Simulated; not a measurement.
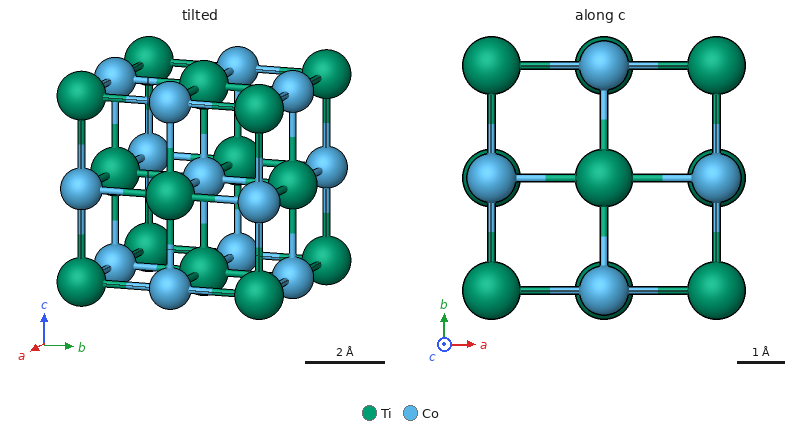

Structure drawing (ball-and-stick), viewed slightly off an axis and along the c axis. One conventional unit cell is outlined, and atoms on its boundary appear in each equivalent place. Cell: a = 4.85 Å, b = 4.85 Å, c = 4.85 Å, α = 90.00°, β = 90.00°, γ = 90.00°.

The starting point was a structure type filled with these elements by a generator (whether the compound takes this form wasn't checked). Earlier steps of the study may have refined or changed the cell and positions. A calculation with the program used it as input.

Q: Write a short crystallographic description.

A: It has the composition TiCo. The structure has Fm-3m (No. 225) symmetry and a face-centred cubic lattice. The arrangement is known as rock salt (NaCl type). Cell content 4 Ti, 4 Co; Z = 4. Ti is linked to six Co in an octahedral arrangement at about 2.4 Å. Co is coordinated by six Ti in an octahedral arrangement at about 2.4 Å. Some metal-metal contacts may not be counted. The bonds build a three-dimensional framework.

Electronic-structure method: DFT PBE, scalar-relativistic, plane waves, PAW. Parameters: a cutoff energy of 420 eV, k-points about 0.11 Å⁻¹ apart, Gaussian smearing of 0.1 eV, no spin polarisation (a spin-restricted run, not always the ground state).

Q: How large a gap does the method give, if there is one?

A: No gap: in this calculation bands cross the Fermi level.

Q: List the Bader charges.

A: Ti +1.15 e; Co -1.15 e.

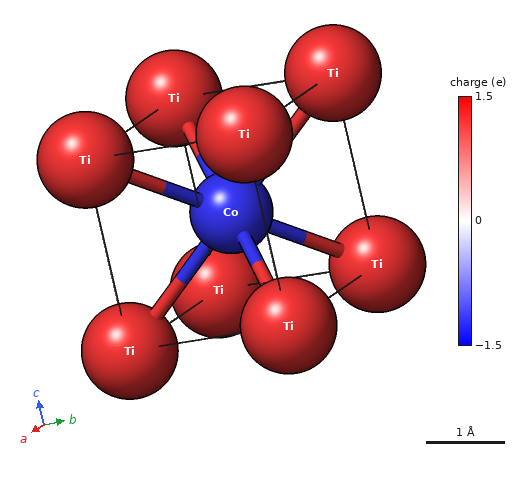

The atoms coloured by those charges. The run's cell of 2 atoms is drawn, so axes and origin can differ from the first picture.

Q: Is this the optimised geometry for these settings?

A: Yes. All forces vanish to within 0.01 eV/Å. The pressure is 0.0 GPa, close to zero.

Time and hardware: the PBE single point behind this (2 atoms in its input) took 34 s of wall time on one thread of Intel Xeon at 2.7 GHz, with a peak memory of 0.47 GiB. Command: `dft run input.yaml --threads 1 --pin off --max-ram 2560MiB --backend cpu --events-out ev --progress --plain --runs-dir out`. The host was shared, so the time is rough. The program was a development build.
